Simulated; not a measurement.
# Al$_{3}$GaN$_{4}$: what the fields show

```
CELL_PARAMETERS angstrom
4.09443 0.00000 0.00000
0.00000 4.09443 0.00000
0.00000 0.00000 4.09443
ATOMIC_POSITIONS crystal
Al 0.00000 0.50000 0.50000
Al 0.50000 0.00000 0.50000
Al 0.50000 0.50000 0.00000
Ga 0.00000 0.00000 0.00000
N 0.50000 0.50000 0.50000
N 0.50000 0.00000 0.00000
N 0.00000 0.00000 0.50000
N 0.00000 0.50000 0.00000
```

Space group Pm-3m; a cell that goes back to a database of computed crystals (as listed there, or changed since), not necessarily the ambient phase; started from the Mg3NiO4-221 prototype, which need not be the ambient phase.

Computed with DFT, PBEsol, plane waves, PAW.

In a PAW calculation such maps are meaningful between the atoms, not at the nuclei.

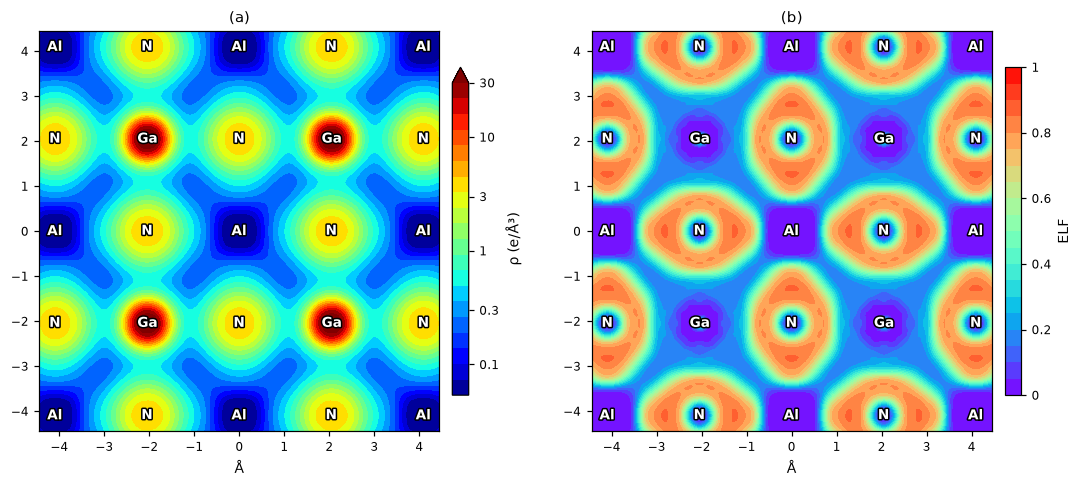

Figure 1. (a) valence pseudo-density; (b) electron localisation function on the (010) plane of the conventional cell.

### What does the map show?

The plane passes through Al, Ga and N nuclei. Al–N (2.05 Å): ρ at the midpoint is about 0.51 e/Å³; the ELF peaks at about 0.85 in the valence shell of N, 0.8 Å from its nucleus, and is about 0.80 at the midpoint. Ga–N (2.05 Å): ρ at the midpoint is about 0.6 e/Å³; the ELF peaks at about 0.80 in the valence shell of N, 0.7 Å from its nucleus, and is about 0.35 at the midpoint. Between the atoms the lowest density in this plane is 0.2 e/Å³.

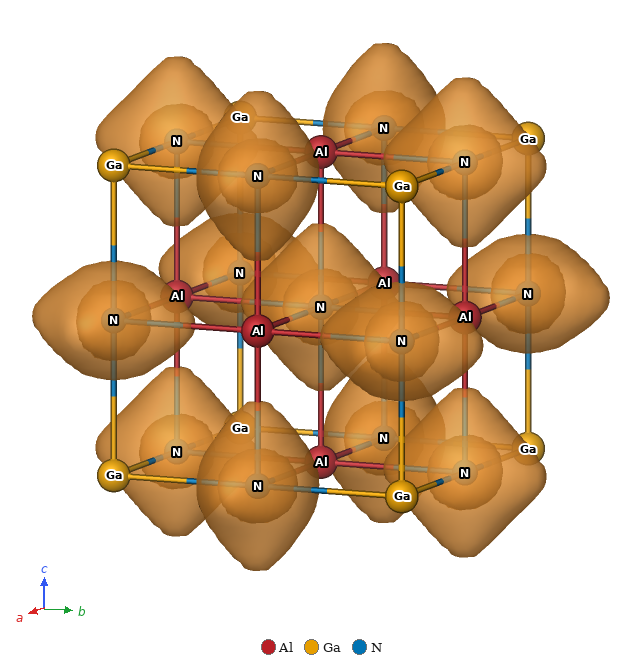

Figure 2. Isosurface of the electron localisation function at 0.75 (orange), seen slightly off an axis. Only the valence region is drawn (cores and ρ < 0.01 e/Å³ removed). Sticks mark near contacts.

### Identify the bonds, lone pairs and shells in this picture.

The ELF exceeds this value in four regions on N in which the atom's valence shell and bonds are merged, counted in one cell of 8 atoms. Regions shared between cells count once.

### Metal or insulator at this level of theory?

It is gapped, with a Kohn–Sham gap of 1.8 eV at the computed k-points (the band edges may lie off the mesh, which would make the gap smaller).

The PBEsol relaxation behind this (8 atoms in its input) took 13 s of wall time on 4 threads of Arm Neoverse N1, with a peak memory of 0.42 GiB. The command was `dft run input.yaml --threads 4 --pin off --max-ram 4608MiB --backend cpu --events-out ev --progress --plain --runs-dir out`. The host was shared, so the time is rough. The program was a development build.
